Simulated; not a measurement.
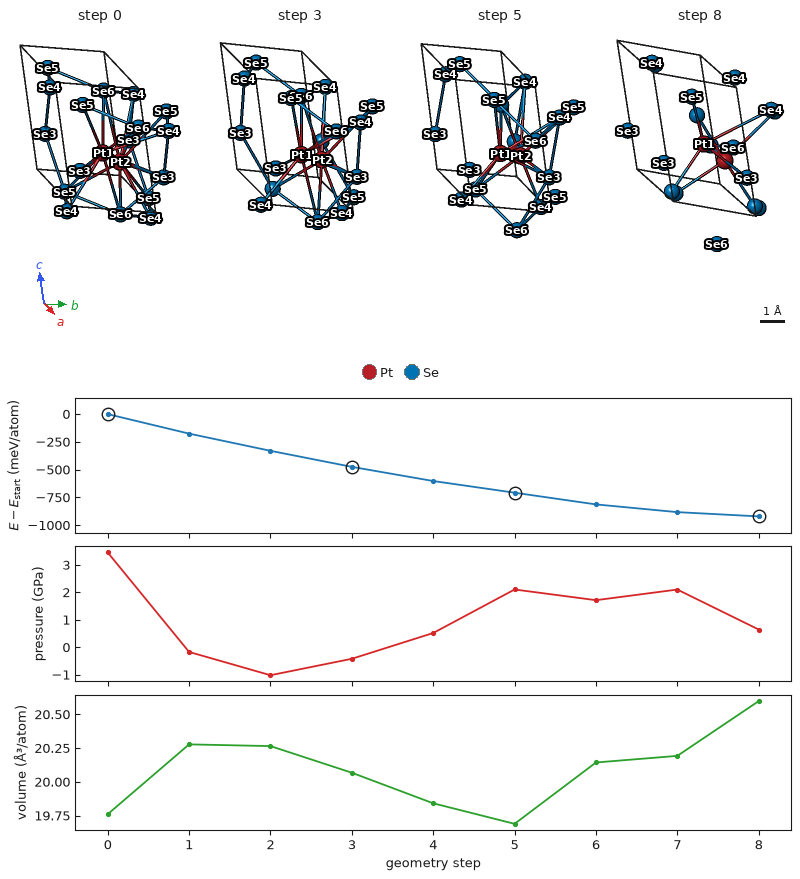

Frames of a relaxation of solid PtSe$_{2}$ (built on the cubic Laves (C15)_227 type) (coarse preliminary run), marked on the history of the run. Style: ball-and-stick. Shown: the cell of the calculation, reduced to other axes, slightly off an axis. Lengths and directions refer to the drawn axes.

The calculation used an electronic-structure code, DFT PBE, scalar-relativistic, plane waves, PAW.

Input
```yaml
crystal:
  lattice:
    - [0.1087051434, 3.9026244177, 3.980640573]
    - [3.9029600091, 0.0327594126, 4.0565863037]
    - [3.8535561518, 3.9291662913, 0.0821632699]
  atoms:
    - { symbol: Pt, position: [0.5214790362, 0.4642039875, 0.4645764283] }
    - { symbol: Pt, position: [0.7381256963, 0.8136352142, 0.7130336561] }
    - { symbol: Se, position: [0.1648502735, 0.0714283697, 0.1231360108] }
    - { symbol: Se, position: [0.6317220117, 0.04695871, 0.1866932286] }
    - { symbol: Se, position: [0.0944875154, 0.1938411467, 0.6255678475] }
    - { symbol: Se, position: [0.0993354668, 0.6599325719, 0.1369928286] }
basis:
  ecutwfc: 420
kpoints:
  mp_grid: { grid: [6, 6, 6] }
hamiltonian:
  xc: pbe
scf:
  occupations: { method: gaussian, width: 0.1 }
output:
  forces: true
  stress: true
  eigenvalues: true
relax:
  adjacent_minimum: "off"
  f_tol: 0.015
  max_steps: 120
  cell: { stress_tol: 0.15 }
```

Launched with:
```bash
dft run input.yaml --threads 1 --pin off --max-ram 2560MiB --backend cpu --events-out ev --progress --plain --runs-dir out
```

### What happens along the run?

The run was cut off at its time limit before the relaxation converged, so the last structure is only a point on the way. After 8 geometry steps the energy has fallen by 920 meV per atom. The largest force component goes from 2 to 0.5 eV/Å. The pressure goes from 3.45 to 0.65 GPa. The atom that moves furthest relative to the cell is Se6 (1.21 Å along [−1 −1 −3]). By element the largest moves are Se 1.21 Å, Pt 0.49 Å. The drawn cell changes as follows: a 5.406 → 5.299 Å (−2.0 %), b 5.420 → 5.437 Å (+0.3 %), c 5.504 → 5.688 Å (+3.3 %), α 91.1° → 98.3°, β 118.5° → 113.3°, γ 118.1° → 116.8°; the volume changes by +4.2 %. Some distances before and after: Pt1–Se6 3.115 → 4.661 Å, Pt2–Se5 3.209 → 4.653 Å, Pt1–Se6 (another image) 3.556 → 2.491 Å, Se3–Se5 2.661 → 3.719 Å. Near contacts open: Pt2–Se6 (3.01 → 3.95 Å), Se4–Se6 (2.33 → 3.22 Å). Bond angles that change, for instance: Se3–Pt2–Se5 133.9° → 89.1°, Pt2–Se3–Pt2 133.1° → 172.5°, Se3–Pt2–Se3 133.1° → 172.5°. The space group stays P1 (No. 1). Cost: 16 min on 1 thread of Arm Neoverse V1, on a shared host, peak memory 0.81 GiB. From step 0 to 3: Se5 moves most (0.57 Å), volume +1.6 %, energy −475 meV per atom. From step 3 to 5: Se6 moves most (0.40 Å), volume −1.9 %, energy −233 meV per atom. From step 5 to 8: Se6 moves most (0.52 Å), volume +4.6 %, energy −213 meV per atom.

| step | E − E(0), meV/atom | largest force component, eV/Å | pressure, GPa | volume, Å³/atom |
| --- | --- | --- | --- | --- |
| 0 | 0.00 | 1.9747 | 3.45 | 19.761 |
| 1 | -175.61 | 1.5435 | -0.17 | 20.278 |
| 2 | -330.30 | 1.3155 | -1.02 | 20.265 |
| 3 | -474.58 | 0.9435 | -0.42 | 20.068 |
| 4 | -602.28 | 1.1682 | 0.52 | 19.842 |
| 5 | -707.19 | 0.9127 | 2.11 | 19.689 |
| 6 | -812.65 | 0.5816 | 1.72 | 20.144 |
| 7 | -882.12 | 0.5172 | 2.10 | 20.193 |
| 8 | -920.39 | 0.4978 | 0.65 | 20.599 |
